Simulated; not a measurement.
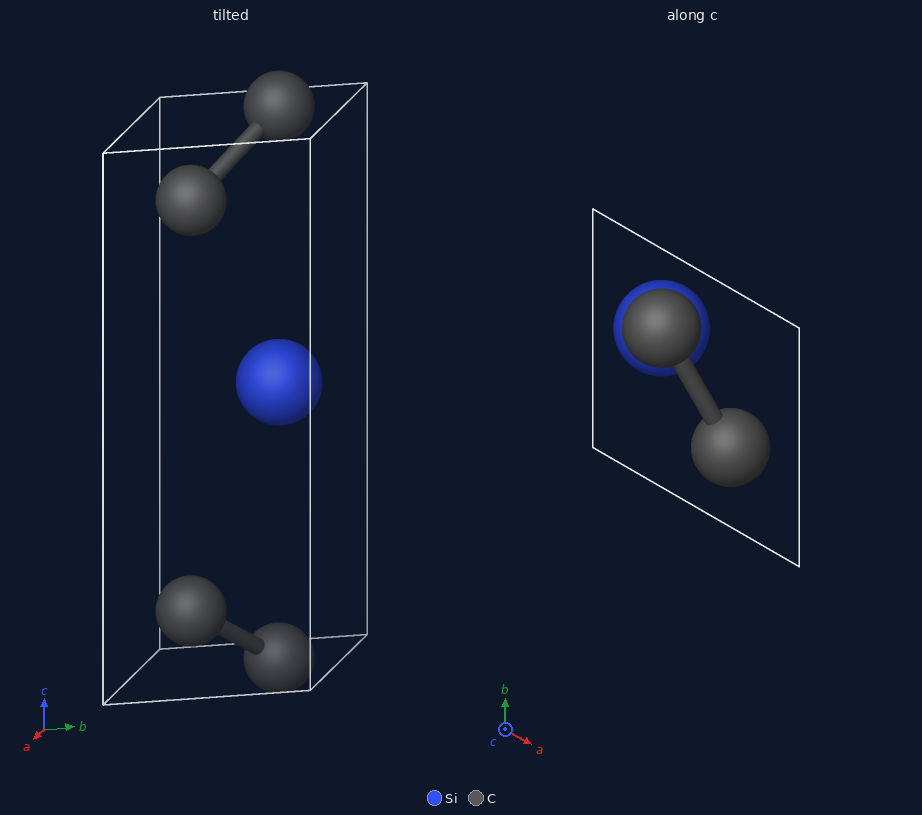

Structure drawing (ball-and-stick), viewed slightly off an axis and along the c axis. Lines trace the edges of the conventional unit cell. Cell: a = 2.51 Å, b = 2.51 Å, c = 6.72 Å, α = 90.00°, β = 90.00°, γ = 120.00°.

Provenance: a structure type filled with these elements by a generator (whether the compound takes this form wasn't checked). Earlier steps of the study may have refined or changed the cell and positions. The program was used for an electronic-structure calculation on it.

### What can be read from this drawing?

Formula: SiC$_{3}$. Its lattice is primitive hexagonal, its space group P-6m2 (No. 187). With Z = 1, the cell contains 1 Si, 3 C. The numbers of neighbours within bonding distance are Si 6 and C 4 to 6 (mean 4.7).

Electronic-structure method: unnamed code, DFT PBE, scalar-relativistic, plane waves, PAW. Parameters: a plane-wave cutoff of 420 eV, k-grid 24×24×8, Gaussian smearing of 0.1 eV, no spin polarisation.

### Metal or not?

No gap: in this calculation bands cross the Fermi level.

### What does a Bader analysis give?

Si +0.29 e; C -0.13 to -0.04 e.

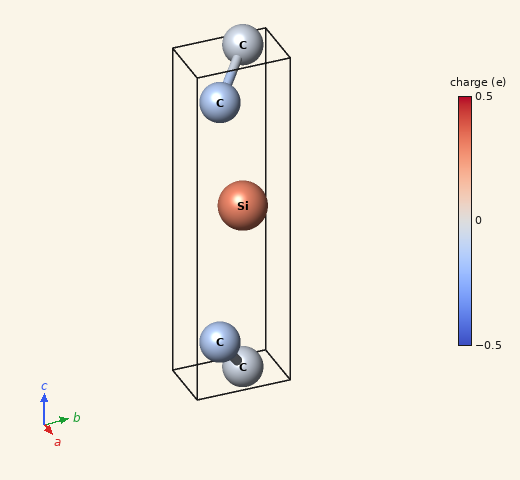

The atoms coloured by those charges. The run's cell of 4 atoms is drawn.

### Is the structure in equilibrium?

Yes. All forces vanish to within 0.01 eV/Å. The pressure is 0.0 GPa, close to zero.

Cost: the PBE single point behind this (4 atoms in its input) took 77 s on one thread of Intel Xeon at 2.7 GHz, with a peak memory of 0.5 GiB. Launch command: `dft run input.yaml --threads 1 --pin off --max-ram 2560MiB --backend cpu --events-out ev --progress --plain --runs-dir out`. The host was shared, so the time is rough. The program was a development build.
